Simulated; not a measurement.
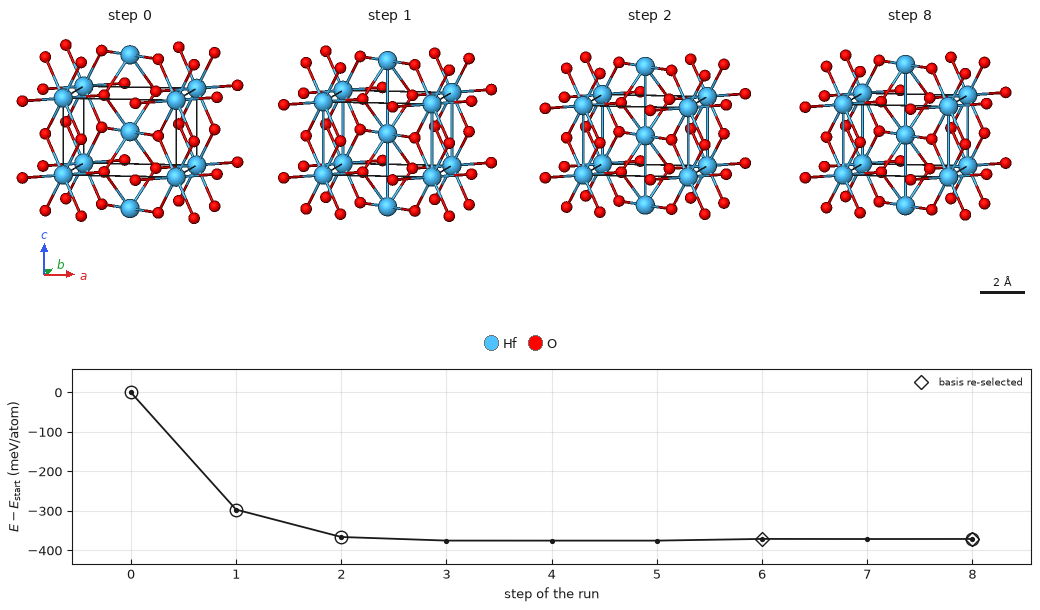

Frames of a relaxation of a crystal of HfO₂ (built on the rutile host type), marked on the history of the run. A ball-and-stick model of the cell of the calculation, seen slightly off an axis.

Method: DFT, PBE, plane waves, PAW.

The input:
```yaml
crystal:
  lattice:
    - [5.23263654, 0.0, 0.0]
    - [0.0, 5.23263654, 0.0]
    - [0.0, 0.0, 3.52241793]
  atoms:
    - { symbol: Hf, position: [0.5, 0.5, 0.5] }
    - { symbol: Hf, position: [0.0, 0.0, 0.0] }
    - { symbol: O, position: [0.1940277, 0.8059723, 0.5] }
    - { symbol: O, position: [0.8059723, 0.1940277, 0.5] }
    - { symbol: O, position: [0.3059723, 0.3059723, 0.0] }
    - { symbol: O, position: [0.6940277, 0.6940277, 0.0] }
kpoints:
  mp_grid: { grid: [4, 4, 6] }
hamiltonian:
  xc: pbe
scf:
  occupations: { method: fermi_dirac, width: 0.02 }
relax:
  f_tol: 0.005
  cell: {}
```

Launched with:
```bash
dft run input.yaml --threads 2 --pin off --max-ram 29491MiB --backend cpu --events-out ev --progress --plain --runs-dir out
```

What happens along the run?

Answer. Over 6 accepted moves (8 points after the start) the energy falls by 371 meV per atom. The largest force component goes from 0.32 to under 0.0001 eV/Å. The pressure goes from −29.90 to 0.01 GPa. The SCF was repeated twice at an unchanged geometry on a basis and grid sized afresh for the cell, which shifted the energy by 4.3 meV per atom at most. The largest moves relative to the cell, 0.005 Å, are those of O3, O4, O5 and O6. O5 goes along [−1 −1 0]. Hf stays in place. The volume changes by −20.0 %, with a = b 5.233 → 4.881 Å (−6.7 %), c 3.522 → 3.238 Å (−8.1 %). Some distances before and after: Hf1–Hf1 3.522 → 3.238 Å, Hf1–O5 2.272 → 2.104 Å, Hf1–O3 2.264 → 2.106 Å. The space group stays P4_2/mnm (No. 136). Cost: 22 s on 2 threads of AMD EPYC 7R13 Processor (Zen 3) (shared host), peak memory 0.45 GiB. Energy changes below include the shifts from bases selected anew. From step 0 to 1: volume −11.6 %, energy −297 meV per atom. From step 1 to 2: volume −11.7 %, energy −69.3 meV per atom. From step 2 to 8: volume +2.5 %, energy −5.0 meV per atom.

```json
{"step": "0", "E − E(0), meV/atom": "0.00", "largest force component, eV/Å": "0.3178", "pressure, GPa": "-29.90", "volume, Å³/atom": "16.074", "note": ""}
{"step": "1", "E − E(0), meV/atom": "-296.54", "largest force component, eV/Å": "0.0837", "pressure, GPa": "-16.57", "volume, Å³/atom": "14.202", "note": ""}
{"step": "2", "E − E(0), meV/atom": "-365.88", "largest force component, eV/Å": "0.2191", "pressure, GPa": "7.19", "volume, Å³/atom": "12.539", "note": ""}
{"step": "3", "E − E(0), meV/atom": "-375.00", "largest force component, eV/Å": "0.0224", "pressure, GPa": "-0.25", "volume, Å³/atom": "12.908", "note": ""}
{"step": "4", "E − E(0), meV/atom": "-375.08", "largest force component, eV/Å": "0.0045", "pressure, GPa": "0.03", "volume, Å³/atom": "12.892", "note": ""}
{"step": "5", "E − E(0), meV/atom": "-375.08", "largest force component, eV/Å": "0.0005", "pressure, GPa": "0.01", "volume, Å³/atom": "12.894", "note": ""}
{"step": "6", "E − E(0), meV/atom": "-370.78", "largest force component, eV/Å": "0.0001", "pressure, GPa": "-0.64", "volume, Å³/atom": "12.894", "note": "same geometry, new basis"}
{"step": "7", "E − E(0), meV/atom": "-371.04", "largest force component, eV/Å": "0.0000", "pressure, GPa": "0.02", "volume, Å³/atom": "12.853", "note": ""}
{"step": "8", "E − E(0), meV/atom": "-370.89", "largest force component, eV/Å": "0.0001", "pressure, GPa": "0.01", "volume, Å³/atom": "12.853", "note": "same geometry, new basis"}
```
